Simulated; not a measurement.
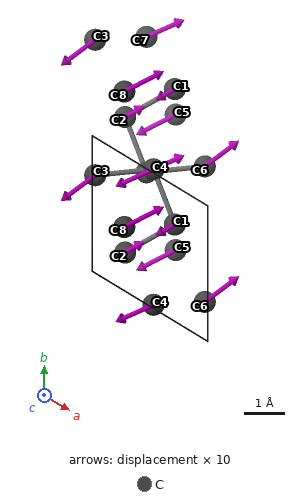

A relaxation of solid C (a generated structure, set up in R-3) (coarse preliminary run). The starting structure is drawn; purple arrows show the displacements (the part carried along by the change of the cell is left out), magnified 10 times.

The picture is a ball-and-stick view of the cell of the calculation, repeated 1 × 2 × 1 with one cell outlined, seen along the c axis.

All numbers below come from an electronic-structure code, DFT PBE, scalar-relativistic, plane waves, PAW. Settings: plane-wave cutoff 420 eV; k-point mesh 6 × 6 × 6; occupations gaussian; smearing width 0.1 eV; no spin polarisation; cell and atoms relaxed; force threshold 0.04 eV/Å; at most 70 steps.

Question: What did the optimiser do to the structure, and how much energy did it gain?

Answer: The largest moves relative to the cell, 0.12 Å, are those of C3, C4, C5, C6, C7 and C8. C3 goes roughly along [−1 −1 −1]. The drawn cell changes as follows: a = b = c 3.680 → 3.890 Å (+5.7 %), α 110.0° → 109.6°, β 110.0° → 109.6°, γ 110.0° → 109.6°; the volume changes by +20.0 %. Among the contacts that change: C3–C4 1.527 → 1.628 Å, C1–C3 1.519 → 1.608 Å, C3–C6 1.501 → 1.479 Å. Bond angles that change, for instance: C4–C5–C8 94.7° → 101.3°, C3–C5–C8 104.7° → 100.7°, C1–C5–C3 134.6° → 131.8°. The space group stays R-3 (No. 148). After 5 accepted moves (7 points after the start) the energy has fallen by 2.625 eV per cell of the calculation. Largest force component: 2.8 eV/Å at the start, 0.014 eV/Å at the end. Pressure: 86.41 GPa at the start and 0.31 GPa at the end. At 2 points the geometry stayed and the basis and grid were re-selected for the new cell (energy shift of 99.9 meV per cell of the calculation at most each time).

Run time: the PBE cell relaxation behind this (8 atoms in its input) took 33 s of wall time on one thread of Arm Neoverse N1, with a peak memory of 0.31 GiB. Command: `dft run input.yaml --threads 1 --pin off --max-ram 2560MiB --backend cpu --events-out ev --progress --plain --runs-dir out`. The host was shared, and the program was a development build.
